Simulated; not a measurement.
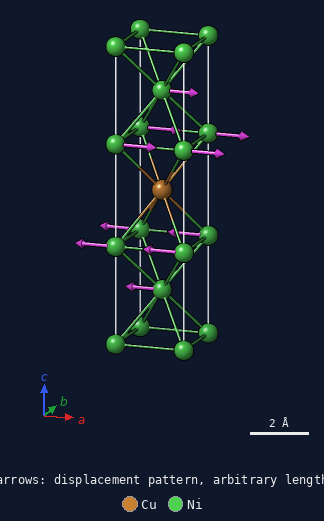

The lowest optical mode of a crystal of CuNi5 (a generated structure), space group P4/mmm (No. 123), at the zone centre. The pink arrows are the displacements of the atoms (eigenvector over the root of the mass), of arbitrary overall length and sign. A ball-and-stick model of the cell of the calculation, seen slightly off an axis.

These are results of DFT PBE, scalar-relativistic, plane waves, PAW, not measurements.

The input:
```yaml
crystal:
  lattice:
    - [2.4995385844, 0.0, 0.0]
    - [0.0, 2.4995385844, 0.0]
    - [0.0, 0.0, 10.6208687987]
  atoms:
    - { symbol: Cu, position: [0.5, 0.5, 0.5] }
    - { symbol: Ni, position: [0.0, 0.0, 0.6719744999], spin: 0.57 }
    - { symbol: Ni, position: [0.5, 0.5, 0.8348816555], spin: 0.72 }
    - { symbol: Ni, position: [0.0, 0.0, 0.0], spin: 0.75 }
    - { symbol: Ni, position: [0.5, 0.5, 0.1651183445], spin: 0.72 }
    - { symbol: Ni, position: [0.0, 0.0, 0.3280255001], spin: 0.57 }
basis:
  ecutwfc: 420
kpoints:
  mp_grid: { grid: [14, 14, 4] }
hamiltonian:
  xc: pbe
scf:
  occupations: { method: gaussian, width: 0.2 }
output:
  eigenvalues: true
  populations: true
magnetization:
  spin_polarized: true
phonons:
  method: dfpt
  eigenvectors: true
```

Run as
```bash
dft run input.yaml --threads 4 --pin off --max-ram 8192MiB --backend cpu --events-out ev --progress --plain --runs-dir out
```

The frequencies depend somewhat on the k-mesh and the smearing.

> Is this crystal at a minimum with respect to the drawn distortion?

Yes: this softest mode has a real frequency, and so have all others here. That speaks for this wave vector alone: the rest of the zone isn't judged here. This is the E_g mode (doubly degenerate; one member of the set is drawn) at 103 cm⁻¹, the lowest optical level, Raman-active by symmetry. The Cu and Ni (1a) atoms stay at rest; atoms of one kind move against one another, with no net shift of any sublattice.

Run time: the PBE phonon run behind this took 13 min of wall time on 4 threads of Arm Neoverse V1, with a peak memory of 4.4 GiB. The host was shared, and the program was a development build.
